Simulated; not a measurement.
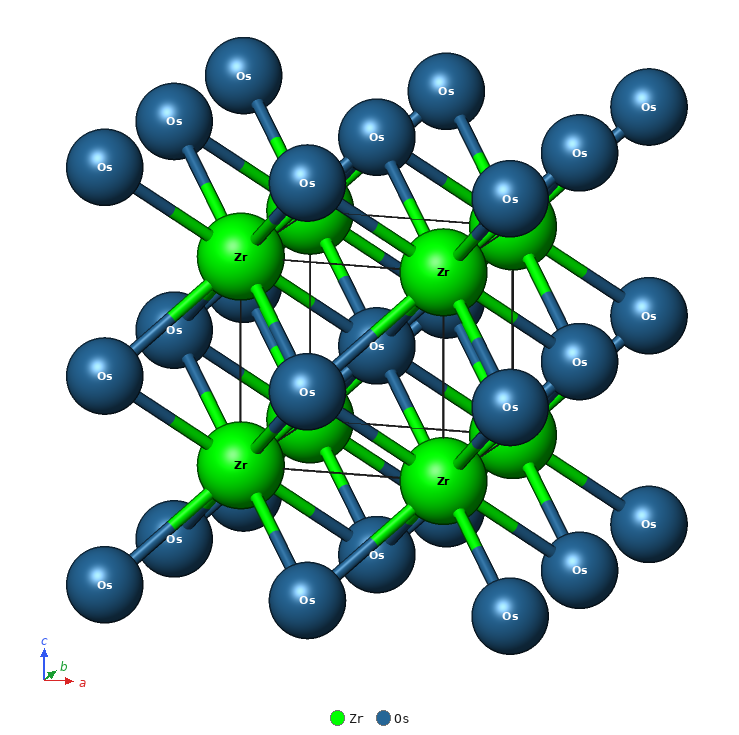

The figure gives a ball-and-stick picture of the atoms, viewed slightly off an axis. Thin lines show the conventional unit cell, with boundary atoms drawn in all their periodic places. Outside the box, the atoms bonded to those within are drawn.

ZrOs, caesium chloride (CsCl, B2) type, space group Pm-3m (No. 221), a = 3.281 Å, b = 3.281 Å, c = 3.281 Å, α = 90.00°, β = 90.00°, γ = 90.00°. The cell started as a structure type known for this compound. Earlier steps of the study may have refined or changed the cell and positions. It went into a calculation with the program.

This one geometry was computed with an electronic-structure code (DFT, plane waves, PAW) at five levels of theory: r2SCAN, LDA, PBEsol, PBE with spin-orbit coupling and PBE.

Which level gives the highest pressure at this volume, and what does that say about its equilibrium volume?

Answer. Highest: PBE with spin-orbit coupling (0.2 GPa) and PBE (0.0 GPa), which points to the largest equilibrium volume. Lowest, with the smallest volume: LDA (-11.0 GPa). Levels within 0.5 GPa of each other can't be told apart.

How does the band gap change with the level of theory?

Answer. All levels give a metal.

Collect the results in a table.

Answer.
| level | cutoff (eV) | k-mesh of the run's cell | gap (eV) | pressure (GPa) |
| --- | --- | --- | --- | --- |
| r2SCAN | 500 | 10×10×10 | metal | -2.0 |
| LDA | 420 | 10×10×10 | metal | -11.0 |
| PBEsol | 420 | 10×10×10 | metal | -6.8 |
| PBE with spin-orbit coupling | 420 | 10×10×10 | metal | 0.2 |
| PBE | 420 | 10×10×10 | metal | 0.0 |

Gaps are taken on the k-mesh, the band path or extra points of each run.

Wall time of the runs with 2 atoms in the input: PBE single point, 1.7 s; LDA single point, 1.8 s; PBEsol single point, 2 s; r2SCAN single point, 3.9 s; PBE single point with spin-orbit coupling, 13 s. They ran on 2 threads of Arm Neoverse V1. Launch command: `dft run input.yaml --threads 2 --pin off --max-ram 2662MiB --backend cpu --events-out ev --progress --plain --runs-dir out`. The times give a sense of scale, and aren't a controlled comparison. The hosts were shared, and the program was a development build.
